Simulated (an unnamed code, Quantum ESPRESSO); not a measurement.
# Thickness dependence of honeycomb ZnS, part 2 of 7

What does each added layer of honeycomb ZnS bring in screening, and what does it do to the gap?

Quantum ESPRESSO 7.5; plane-wave DFT, LDA, GBRV ultrasoft pseudopotentials; geometry by the unnamed code with PAW datasets.

So far. Step 2 (Relaxation with the unnamed code, 1 layer): Little changed from the start: no atom moved by 0.005 Å and no cell edge by 0.1 %.

## 3. SCF with pw.x, 1 layer: no field

The zero-field run is the reference. tefield and dipfield are on already, so that all runs share k-points and boundary.

Level of this step: plane-wave DFT, LDA, GBRV ultrasoft pseudopotentials (Quantum ESPRESSO 7.5).

n1.f0.in

```
&control
  prefix = 'n1.f0'
  outdir = './out'
  pseudo_dir = './pseudo'
  calculation = 'scf'
  tprnfor = .true.
  tefield = .true.
  dipfield = .true.
/
&system
  ibrav = 0
  nat = 2
  ntyp = 2
  ecutwfc = 40
  ecutrho = 200
  occupations = 'smearing'
  smearing = 'fd'
  degauss = 0.004
  edir = 3
  emaxpos = 0.97
  eopreg = 0.04
  eamp = 0.0
  nbnd = 17
/
&electrons
  conv_thr = 1e-09
  mixing_beta = 0.4
  electron_maxstep = 120
  mixing_mode = 'plain'
/
ATOMIC_SPECIES
  S   32.0600  s_lda_v1.4.uspp.F.UPF
  Zn  65.3800  zn_lda_v1.uspp.F.UPF
CELL_PARAMETERS angstrom
  3.88820623533559 0.00000000000000 -0.00000000000000
  -1.94410311766780 3.36728537495368 0.00000000000000
  -0.00000000000000 0.00000000000000 17.00000000000000
ATOMIC_POSITIONS crystal
  S   0.666666666667 0.333333333333 0.499999844043
  Zn  0.333333333333 0.666666666667 0.500000155957
K_POINTS automatic
  6 6 1 0 0 0
```

On the command line:

```bash
$ OMP_NUM_THREADS=1 mpirun -n 2 pw.x -nk 2 -in n1.f0.in > n1.f0.out
```

What it wrote:

```text
Program PWSCF v.7.5 starts
[citation notice left out]

     Parallel version (MPI & OpenMP), running on       2 processor cores
     Number of MPI processes:                 2
     Threads/MPI process:                     1

     MPI processes distributed on     1 nodes
[...]
Current dimensions of program PWSCF are:
     Max number of different atomic species (ntypx) = 10
     Max number of k-points (npk) =  40000
     Max angular momentum in pseudopotentials (lmaxx) =  4
     Presently no symmetry can be used with electric field

     K-points division:     npool     =       2
     Subspace diagonalization in iterative solution of the eigenvalue problem:
     a serial algorithm will be used

     G-vector sticks info
     --------------------
     sticks:   dense  smooth     PW     G-vecs:    dense   smooth      PW
     Sum         745     595    199                71929    51411    9439

     Using Slab Decomposition

     bravais-lattice index     =            0
     lattice parameter (alat)  =       7.3476  a.u.
     unit-cell volume          =    1502.0166 (a.u.)^3
     number of atoms/cell      =            2
     number of atomic types    =            2
     number of electrons       =        26.00
     number of Kohn-Sham states=           17
     kinetic-energy cutoff     =      40.0000  Ry
     charge density cutoff     =     200.0000  Ry
     scf convergence threshold =      1.0E-09
     mixing beta               =       0.4000
     number of iterations used =            8  plain     mixing
     Exchange-correlation= SLA  PZ   NOGX NOGC
                           (   1   1   0   0   0   0   0)

     celldm(1)=   7.347645  celldm(2)=   0.000000  celldm(3)=   0.000000
     celldm(4)=   0.000000  celldm(5)=   0.000000  celldm(6)=   0.000000

     crystal axes: (cart. coord. in units of alat)
               a(1) = (   1.000000   0.000000  -0.000000 )
               a(2) = (  -0.500000   0.866025   0.000000 )
               a(3) = (  -0.000000   0.000000   4.372196 )

     reciprocal axes: (cart. coord. in units 2 pi/alat)
               b(1) = (  1.000000  0.577350  0.000000 )
               b(2) = ( -0.000000  1.154701 -0.000000 )
               b(3) = (  0.000000  0.000000  0.228718 )

     PseudoPot. # 1 for S  read from file:
     ./pseudo/s_lda_v1.4.uspp.F.UPF
     Pseudo is Ultrasoft + core correction, Zval =  6.0
     Generated by new atomic code, or converted to UPF format
     Using radial grid of  907 points,  6 beta functions with:
                l(1) =   0
                l(2) =   0
                l(3) =   1
                l(4) =   1
                l(5) =   2
                l(6) =   2
     Q(r) pseudized with  8 coefficients,  rinner =    1.300   1.300   1.300
                                                       1.300   1.300

     PseudoPot. # 2 for Zn read from file:
     ./pseudo/zn_lda_v1.uspp.F.UPF
     Pseudo is Ultrasoft, Zval = 20.0
     Generated by new atomic code, or converted to UPF format
     Using radial grid of  943 points,  6 beta functions with:
                l(1) =   0
                l(2) =   0
                l(3) =   1
                l(4) =   1
                l(5) =   2
                l(6) =   2
     Q(r) pseudized with  8 coefficients,  rinner =    1.100   1.100   1.100
                                                       1.100   1.100

     atomic species   valence    mass     pseudopotential
     S                 6.00    32.06000     S ( 1.00)
     Zn               20.00    65.38000     Zn( 1.00)

     No symmetry found

   Cartesian axes

     site n.     atom                  positions (alat units)
         1        S      tau(   1) = (   0.5000000   0.2886751   2.1860974  )
         2        Zn     tau(   2) = (  -0.0000000   0.5773503   2.1860987  )

     number of k points=    20  Fermi-Dirac smearing, width (Ry)=  0.0040
                       cart. coord. in units 2pi/alat
        k(    1) = (   0.0000000   0.0000000   0.0000000), wk =   0.0555556
        k(    2) = (   0.0000000   0.1924501   0.0000000), wk =   0.1111111
        k(    3) = (   0.0000000   0.3849002   0.0000000), wk =   0.1111111
        k(    4) = (   0.0000000  -0.5773503   0.0000000), wk =   0.0555556
        k(    5) = (   0.1666667   0.0962250   0.0000000), wk =   0.1111111
        k(    6) = (   0.1666667   0.2886751   0.0000000), wk =   0.1111111
        k(    7) = (   0.1666667   0.4811252   0.0000000), wk =   0.1111111
        k(    8) = (   0.1666667  -0.4811252   0.0000000), wk =   0.1111111
        k(    9) = (   0.1666667  -0.2886751   0.0000000), wk =   0.1111111
        k(   10) = (   0.1666667  -0.0962250   0.0000000), wk =   0.1111111
[...]
k(   20) = (  -0.5000000  -0.8660254   0.0000000), wk =   0.0555556

     Dense  grid:    71929 G-vectors     FFT dimensions: (  36,  36, 150)

     Smooth grid:    51411 G-vectors     FFT dimensions: (  30,  30, 135)

     Initial potential from superposition of free atoms

     starting charge      25.9999, renormalised to      26.0000

     negative rho (up, down):  6.720E-04 0.000E+00

     Adding external electric field

     Computed dipole along edir(3) :
        Dipole                0.0000 Ry au,          0.0000 Debye
        Dipole field          0.0000 Ry au,

        Potential amp.       -0.0000 Ry
        Total length         30.8403 bohr

     Starting wfcs are   17 randomized atomic wfcs

     Self-consistent Calculation

     iteration #  1     ecut=    40.00 Ry     beta= 0.40
     Davidson diagonalization with overlap
     ethr =  1.00E-02,  avg # of iterations =  7.5

     Threshold (ethr) on eigenvalues was too large:
     Diagonalizing with lowered threshold

     Davidson diagonalization with overlap
     ethr =  5.18E-04,  avg # of iterations =  2.4

     negative rho (up, down):  6.201E-04 0.000E+00

     Adding external electric field

     Computed dipole along edir(3) :
        Dipole               -0.0002 Ry au,         -0.0005 Debye
        Dipole field         -0.0000 Ry au,

        Potential amp.        0.0001 Ry
        Total length         30.8403 bohr

     total energy              =    -485.36590070 Ry
     estimated scf accuracy    <       0.13690423 Ry

     iteration #  2     ecut=    40.00 Ry     beta= 0.40
[...]
negative rho (up, down):  5.956E-04 0.000E+00

[...]
Dipole               -0.0002 Ry au,         -0.0005 Debye
[...]
total energy              =    -485.39245302 Ry
     estimated scf accuracy    <       0.01332111 Ry

     iteration #  3     ecut=    40.00 Ry     beta= 0.40
[...]
c_bands:  1 eigenvalues not converged
     c_bands:  1 eigenvalues not converged
[...]
negative rho (up, down):  5.860E-04 0.000E+00

[...]
Dipole                0.0001 Ry au,          0.0003 Debye
[...]
total energy              =    -485.39332292 Ry
     estimated scf accuracy    <       0.00231409 Ry

     iteration #  4     ecut=    40.00 Ry     beta= 0.40
[...]
negative rho (up, down):  5.887E-04 0.000E+00

[...]
Dipole               -0.0000 Ry au,         -0.0001 Debye
[...]
total energy              =    -485.39328247 Ry
     estimated scf accuracy    <       0.00038248 Ry

     iteration #  5     ecut=    40.00 Ry     beta= 0.40
[...]
c_bands:  1 eigenvalues not converged
[...]
negative rho (up, down):  5.839E-04 0.000E+00

[...]
Dipole                0.0001 Ry au,          0.0002 Debye
[...]
total energy              =    -485.39330076 Ry
     estimated scf accuracy    <       0.00002233 Ry

     iteration #  6     ecut=    40.00 Ry     beta= 0.40
[...]
negative rho (up, down):  5.801E-04 0.000E+00

[...]
Dipole               -0.0000 Ry au,         -0.0001 Debye
[...]
total energy              =    -485.39330408 Ry
     estimated scf accuracy    <       0.00004527 Ry

     iteration #  7     ecut=    40.00 Ry     beta= 0.40
[...]
negative rho (up, down):  5.787E-04 0.000E+00

[...]
Dipole                0.0000 Ry au,          0.0001 Debye
[...]
total energy              =    -485.39331435 Ry
     estimated scf accuracy    <       0.00000011 Ry

     iteration #  8     ecut=    40.00 Ry     beta= 0.40
[...]
negative rho (up, down):  5.780E-04 0.000E+00

[...]
Dipole               -0.0000 Ry au,         -0.0000 Debye
[...]
total energy              =    -485.39331445 Ry
     estimated scf accuracy    <       0.00000023 Ry

     iteration #  9     ecut=    40.00 Ry     beta= 0.40
[...]
negative rho (up, down):  5.777E-04 0.000E+00

[...]
Dipole                0.0000 Ry au,          0.0000 Debye
[...]
total energy              =    -485.39331451 Ry
     estimated scf accuracy    <       0.00000001 Ry

     iteration # 10     ecut=    40.00 Ry     beta= 0.40
[...]
negative rho (up, down):  5.775E-04 0.000E+00

[...]
Dipole                0.0000 Ry au,          0.0000 Debye
[...]
total energy              =    -485.39331451 Ry
     estimated scf accuracy    <          1.5E-09 Ry

     iteration # 11     ecut=    40.00 Ry     beta= 0.40
[...]
negative rho (up, down):  5.774E-04 0.000E+00

[...]
Dipole                0.0000 Ry au,          0.0000 Debye
[...]
total energy              =    -485.39331451 Ry
     estimated scf accuracy    <          1.0E-09 Ry

     iteration # 12     ecut=    40.00 Ry     beta= 0.40
[...]
negative rho (up, down):  5.773E-04 0.000E+00

[...]
Dipole                0.0000 Ry au,          0.0000 Debye
[...]
End of self-consistent calculation

          k = 0.0000 0.0000 0.0000 (  6467 PWs)   bands (ev):

  -128.1153 -82.7900 -82.7257 -82.7257 -16.2216 -10.5333 -10.5333  -9.9089
    -9.9089  -9.7908  -5.7326  -4.1832  -4.1832  -1.8236   1.4752   1.6536
     2.2675

          k = 0.0000 0.1925 0.0000 (  6439 PWs)   bands (ev):

  -128.1153 -82.7900 -82.7258 -82.7257 -16.0619 -10.5276 -10.4576  -9.9481
    -9.9134  -9.7819  -5.6663  -5.4579  -4.6182  -0.6171   1.6913   1.7964
     2.4550

          k = 0.0000 0.3849 0.0000 (  6413 PWs)   bands (ev):

  -128.1153 -82.7900 -82.7258 -82.7258 -15.7073 -10.4292 -10.2896 -10.0192
    -9.9222  -9.7685  -7.5452  -5.3572  -4.8123  -0.1150   1.0351   2.5345
     3.5411

          k = 0.0000-0.5774 0.0000 (  6428 PWs)   bands (ev):

  -128.1153 -82.7900 -82.7259 -82.7258 -15.5077 -10.2622 -10.1949 -10.0516
    -9.9266  -9.7711  -8.4336  -5.6901  -4.4055  -0.2154   0.4366   4.0396
     4.2329

          k = 0.1667 0.0962 0.0000 (  6439 PWs)   bands (ev):

  -128.1153 -82.7900 -82.7258 -82.7257 -16.0619 -10.5276 -10.4576  -9.9481
    -9.9134  -9.7819  -5.6663  -5.4579  -4.6182  -0.6171   1.6913   1.7964
     2.4550

          k = 0.1667 0.2887 0.0000 (  6429 PWs)   bands (ev):

  -128.1153 -82.7900 -82.7258 -82.7258 -15.8020 -10.4882 -10.3178  -9.9980
    -9.9243  -9.7669  -6.9521  -5.5089  -4.9926   0.5532   1.3404   2.2278
     2.7672

[...]
the Fermi energy is    -2.9760 ev

!    total energy              =    -485.39331451 Ry
     estimated scf accuracy    <          2.4E-11 Ry
     smearing contrib. (-TS)   =      -0.00000000 Ry
     internal energy E=F+TS    =    -485.39331451 Ry

     The total energy is F=E-TS. E is the sum of the following terms:
     one-electron contribution =   -1236.22226483 Ry
     hartree contribution      =     614.70022495 Ry
     xc contribution           =     -49.88063848 Ry
     ewald contribution        =     186.00936384 Ry
     electric field correction =       0.00000000 Ry

     convergence has been achieved in  12 iterations

     negative rho (up, down):  5.773E-04 0.000E+00

     Forces acting on atoms (cartesian axes, Ry/au):

     atom    1 type  1   force =     0.00000015    0.00000017   -0.00000012
     atom    2 type  2   force =    -0.00000015   -0.00000017    0.00000012

     Total force =     0.000000     Total SCF correction =     0.000001
     SCF correction compared to forces is large: reduce conv_thr to get better values

[...]
=------------------------------------------------------------------------------=
   JOB DONE.
=------------------------------------------------------------------------------=
```

Read from the output:

```
free energy                          : -6604.1125 eV
Fermi energy                         : -2.976 eV
dipole along the normal              : 0 e·Å
valence top, on the run's zero       : -4.183 eV
conduction bottom, on the run's zero : -1.824 eV
gap by band count                    : 2.360 eV
```

The run needed 12 iterations to bring the estimated error under 1e-09 Ry.

## 4. Electrostatic potential, 1 layer

The vacuum level is read from the electrostatic potential (plot_num = 11), averaged over planes.

n1.f0.pot.in

```
&inputpp
  prefix = 'n1.f0'
  outdir = './out'
  filplot = 'n1.f0.pot.dat'
  plot_num = 11
/
```

On the command line:

```bash
$ OMP_NUM_THREADS=1 mpirun -n 2 pp.x -in n1.f0.pot.in > n1.f0.pot.out
```

What it wrote:

```text
[banner, memory and clock lines left out]
Program POST-PROC v.7.5 starts

          URL

     ./out/n1.f0.save/

     IMPORTANT: XC functional enforced from input :
     Exchange-correlation= PZ
                           (   1   1   0   0   0   0   0)
     Any further DFT definition will be discarded
     Please, verify this is what you really want

     negative rho (up, down):  5.773E-04 0.000E+00

     Adding external electric field

     Computed dipole along edir(3) :
        Dipole                0.0000 Ry au,          0.0000 Debye
        Dipole field          0.0000 Ry au,

        Potential amp.       -0.0000 Ry
        Total length         30.8403 bohr

     Calling punch_plot, plot_num =  11

     Adding external electric field

     Computed dipole along edir(3) :
        Dipole                0.0000 Ry au,          0.0000 Debye
        Dipole field          0.0000 Ry au,

        Potential amp.       -0.0000 Ry
        Total length         30.8403 bohr

     Writing data to file  n1.f0.pot.dat
     Message from routine chdens:
     namelist plot not found or invalid, exiting
```

This step gave:

- slope of the potential above: 2.98e-5 eV/Å
- upper vacuum line continued to the top atoms, over the valence top: 6.375 eV
- slope of the potential below: -2.39e-5 eV/Å
- lower vacuum line continued to the bottom atoms, over the valence top: 6.375 eV
- vacuum level at the upper face over the valence top of the mesh: 6.375 eV
- vacuum level at the lower face over the valence top of the mesh: 6.375 eV

Electrostatic potential energy of an electron, with the sawtooth; zero at the highest filled level of the SCF mesh. Table of potential energy, planar mean by z:

```tsv
z (Å)	potential energy, planar mean (eV)
0	6.38
1	6.38
2	6.38
3	6.38
4	6.37
5	6.37
6	6.34
7	5.69
8	-5.85
9	-5.85
10	5.69
11	6.34
12	6.37
13	6.37
14	6.38
15	6.38
16	6.38
```

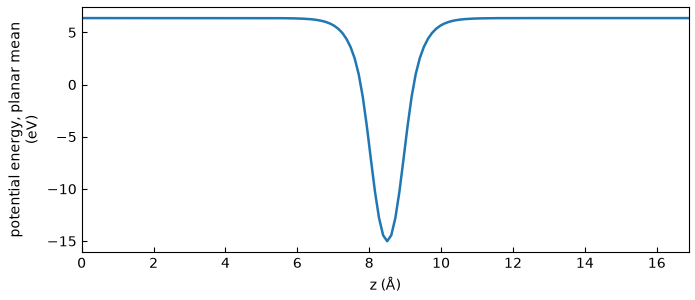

Potential energy, planar mean against z.

## 5. Ground state, 1 layer: field 0.1 V/Å

eamp is the field in Hartree atomic units (1 a.u. = 51.42 V/Å). With dipfield on, it is the field in the vacuum beside an isolated sheet. The run starts from the density of the one before.

n1.f1.in, as its differences from the input of step 3:

```diff
@@ -1,3 +1,3 @@
 &control
-  prefix = 'n1.f0'
+  prefix = 'n1.f1'
   outdir = './out'
@@ -21,3 +21,3 @@
   eopreg = 0.04
-  eamp = 0.0
+  eamp = 0.00194469
   nbnd = 17
@@ -29,2 +29,3 @@
   mixing_mode = 'plain'
+  startingpot = 'file'
 /
```

On the command line:

```bash
$ cp -r out/n1.f0.save out/n1.f1.save
$ OMP_NUM_THREADS=1 mpirun -n 2 pw.x -nk 2 -in n1.f1.in > n1.f1.out
```

What it wrote:

```text
[banner, memory and clock lines left out]
Program PWSCF v.7.5 starts
[...]
number of electrons       =        26.00
     number of Kohn-Sham states=           17
     kinetic-energy cutoff     =      40.0000  Ry
     charge density cutoff     =     200.0000  Ry
[...]
number of k points=    20  Fermi-Dirac smearing, width (Ry)=  0.0040
[...]
Dense  grid:    71929 G-vectors     FFT dimensions: (  36,  36, 150)
[...]
The initial density is read from file :
[...]
negative rho (up, down):  5.773E-04 0.000E+00
[...]
Starting wfcs are   17 randomized atomic wfcs
[...]
negative rho (up, down):  5.764E-04 0.000E+00
[...]
estimated scf accuracy    <       0.00059059 Ry
[...]
negative rho (up, down):  5.765E-04 0.000E+00
[...]
estimated scf accuracy    <       0.00009952 Ry
[...]
negative rho (up, down):  5.767E-04 0.000E+00
[...]
estimated scf accuracy    <       0.00000233 Ry
[...]
negative rho (up, down):  5.769E-04 0.000E+00
[...]
estimated scf accuracy    <       0.00000164 Ry
[...]
negative rho (up, down):  5.770E-04 0.000E+00
[...]
estimated scf accuracy    <       0.00000043 Ry
[...]
negative rho (up, down):  5.770E-04 0.000E+00
[...]
estimated scf accuracy    <          8.5E-09 Ry
[...]
negative rho (up, down):  5.771E-04 0.000E+00
[...]
Computed dipole along edir(3) :
        Dipole                0.0351 Ry au,          0.0891 Debye
        Dipole field          0.0003 Ry au,
        E field amplitude [Ha a.u.]:  1.9447E-03
        Potential amp.        0.1019 Ry
        Total length         30.8403 bohr
[...]
the Fermi energy is    -2.9610 ev
!    total energy              =    -485.39338282 Ry
     estimated scf accuracy    <          9.8E-10 Ry
     smearing contrib. (-TS)   =      -0.00000000 Ry
     internal energy E=F+TS    =    -485.39338282 Ry
[...]
one-electron contribution =   -1236.22118516 Ry
     hartree contribution      =     614.69916232 Ry
     xc contribution           =     -49.88059773 Ry
     ewald contribution        =     186.00936384 Ry
     electric field correction =      -0.00012609 Ry
     convergence has been achieved in   7 iterations
     negative rho (up, down):  5.771E-04 0.000E+00
[...]
Total force =     0.001074     Total SCF correction =     0.000152
[...]
```

Numbers from this step:

```
free energy                          : -6604.1134 eV
Fermi energy                         : -2.961 eV
dipole along the normal              : 0.01855 e·Å
valence top, on the run's zero       : -4.169 eV
conduction bottom, on the run's zero : -1.810 eV
gap by band count                    : 2.359 eV
```

## 6. Potential by pp.x, 1 layer

n1.f1.pot.in

```
&inputpp
  prefix = 'n1.f1'
  outdir = './out'
  filplot = 'n1.f1.pot.dat'
  plot_num = 11
/
```

On the command line:

```bash
$ OMP_NUM_THREADS=1 mpirun -n 2 pp.x -in n1.f1.pot.in > n1.f1.pot.out
```

This step gave:

* slope of the potential above: 0.1000 eV/Å
* upper vacuum line continued to the top atoms, over the valence top: 6.247 eV
* slope of the potential below: 0.09997 eV/Å
* lower vacuum line continued to the bottom atoms, over the valence top: 6.504 eV

The slope in the vacuum is 0.100 eV/Å for an applied 0.10 V/Å, as it should be.

[end of part 2 of 7]

[Logs are printed without paths, hosts, clocks, repeated set-up lines and the standing remarks that a program may print on its own settings, such as how far it seeks lower states.]

[Hosts, paths, dates, database ids (printed as entryN), source tags and the programs' standing remarks are cut or masked in the printed files.]

[Maps of the electrostatic potential energy from the unnamed code leave out the sawtooth potential of an applied field or a dipole correction, so their vacuum need not be flat; planar profiles and work functions include it.]
